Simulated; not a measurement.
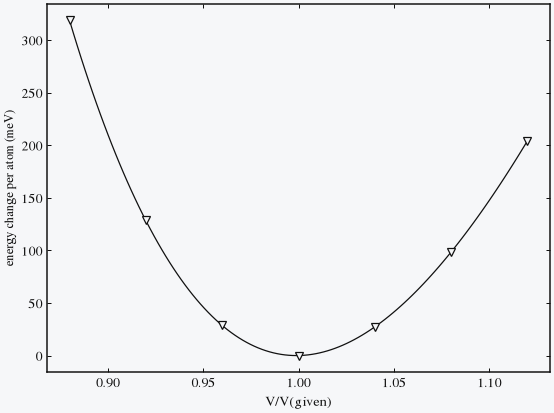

The plot gives the computed energy change per atom against V/V(given).

Calculation: plane-wave DFT, scalar-relativistic PAW made under PBE with cores redone for the functional, no dispersion; the given relaxed cell is scaled uniformly, energy at zero smearing counts from the unscaled cell, pressure at the given Fermi-Dirac smearing is positive in compression. Level: LDA, no spin polarisation.

> For which of these solids was it computed?
A. Ag, Fd-3m (No. 227), 26.1 Å³/atom
B. Pt, Pm-3m (No. 221), 17.0 Å³/atom
C. Ir, P6_3/mmc (No. 194), 13.9 Å³/atom

C, Ir: energy change per atom from 0 meV to 319 meV, V0 13.86 Å³/atom, B0 404 GPa. The others give: Ag, energy change per atom from 0.00 meV to 80.79 meV, V0 26.07 Å³/atom, B0 52.2 GPa; Pt, energy change per atom from 0 meV to 229 meV, V0 16.96 Å³/atom, B0 234 GPa.

Cost: 21 timed runs behind this needed 0.7 to 5.2 s of wall time each (median 1.5 s), on 2 threads of Arm Neoverse V2 (where recorded). Some hosts were shared, so the times are rough. The program was a development build.
